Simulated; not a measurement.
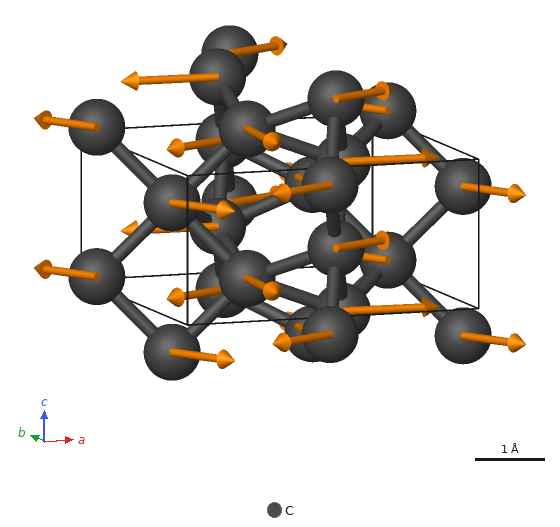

This is a relaxation of solid C (a generated structure, set up in P4_3) (coarse preliminary run). The starting structure is drawn; orange arrows show the displacements (the part carried along by the change of the cell is left out), magnified 2 times.

A ball-and-stick model of the cell of the calculation, seen slightly off an axis.

Level of theory: DFT PBE, scalar-relativistic, plane waves, PAW. Settings: plane-wave cutoff 420 eV; k-point mesh 4 × 4 × 8; occupations gaussian; smearing width 0.1 eV; no spin polarisation; cell and atoms relaxed; force threshold 0.04 eV/Å; at most 70 steps.

Describe the change and its energy.

Answer. The energy falls by 13.199 eV per cell of the calculation in 15 accepted moves (17 points after the start). Largest force component: 3.6 eV/Å at the start, 0.0053 eV/Å at the end. Pressure: 90.05 GPa at the start and 0.10 GPa at the end. The SCF was repeated twice at an unchanged geometry on a basis and grid sized afresh for the cell, which shifted the energy by 28.3 meV per cell of the calculation at most. The largest moves relative to the cell, 0.75 Å, are those of C atoms. The drawn cell changes as follows: a = b 4.544 → 4.393 Å (−3.3 %), c 2.218 → 2.451 Å (+10.5 %); the volume changes by +3.3 %. Near-neighbour distances that change, for instance: C–C 1.568 → 2.519 Å, C–C 1.565 → 2.369 Å, C–C 2.220 → 1.673 Å, C–C 1.564 → 1.673 Å. New near contacts form: C–C (2.22 → 1.67 Å). Near contacts open: C–C (1.57 → 2.52 Å). Among the angles between lasting bonds that change: C–C–C 90.1° → 133.3°, C–C–C 60.0° → 95.5°, C–C–C 90.2° → 107.1°. The space group (tolerance 0.01 Å) goes from P4_3 (No. 78) to P4_322 (No. 95). The run took 19 s on 1 thread of AMD EPYC 9R45 96-Core Processor (Zen 5), with other jobs on the host, peak memory 0.4 GiB.
